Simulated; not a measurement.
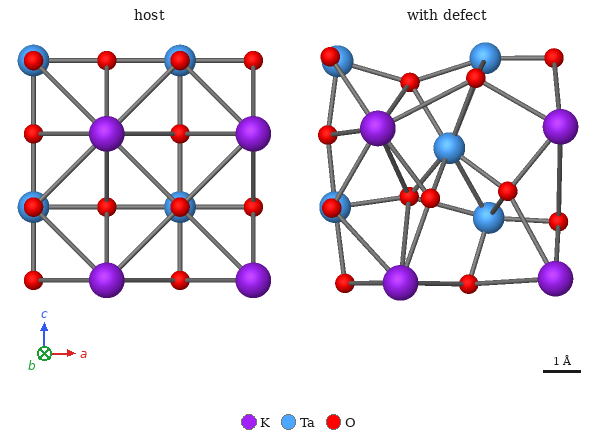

Left: perfect KTaO₃. Right: the same region with a pair of point defects, after relaxing the atoms in a supercell of 40 sites. Style: ball-and-stick. Shown: the atoms within 4.6 Å of one point, in a slice 5.0 Å thick across the line of sight, along the b axis.

All numbers below come from DFT, PBEsol, PAW, plane waves. Set-up: plane-wave cutoff 420 eV; k-point mesh 1 × 1 × 1; mesh shifted by (0.25, 0.25, 0.25); collinear spin. Fermi-Dirac smearing of 0.01 eV. A uniform background neutralises the charged cell. The axes drawn are those of the host's conventional cell.

**What kind of defect was made?**

An oxygen atom is replaced by tantalum and an extra oxygen atom is put between the host's atoms (an interstitial), the two sites 3.5 Å apart.

The charge state of the cell is +1.

**How does the lattice respond?**

In the host the O atom has 2 Ta at 1.99 Å; the Ta atom ends with 5 O at 1.90 to 2.27 Å. The O atom starts at a place that has, in the undisturbed host, about 2 K at 1.99 to 2.00 Å, 4 O at 1.99 Å around it and ends with 2 Ta at 1.90 to 1.98 Å, 2 O at 2.20 to 2.22 Å. Of the host's atoms, an oxygen atom moves furthest from its site, by 0.99 Å. The Ta atom itself moves about 1.34 Å from where it was put, the exact value depending on how a shift of the host is counted. The O atom itself moves about 0.76 Å from where it was put, the exact value depending on how a shift of the host is counted. The cell ends without a net magnetic moment.

Limits of the set-up: the periodic images lie only 8.0 Å apart, so the values are limited by the cell's size; the cell is charged, on a uniform background, and energies carry no finite-size correction.

Run time: the PBEsol relaxation behind this (41 atoms in its input) took 4.3 min (wall time) on 7 threads of Arm Neoverse V2. Launch command: `dft run in.yaml --threads 7 --pin off --max-ram 13300MiB --runs-dir r --events-out ev --progress --plain`. The machine was shared, so the time is rough. The program was a development build.
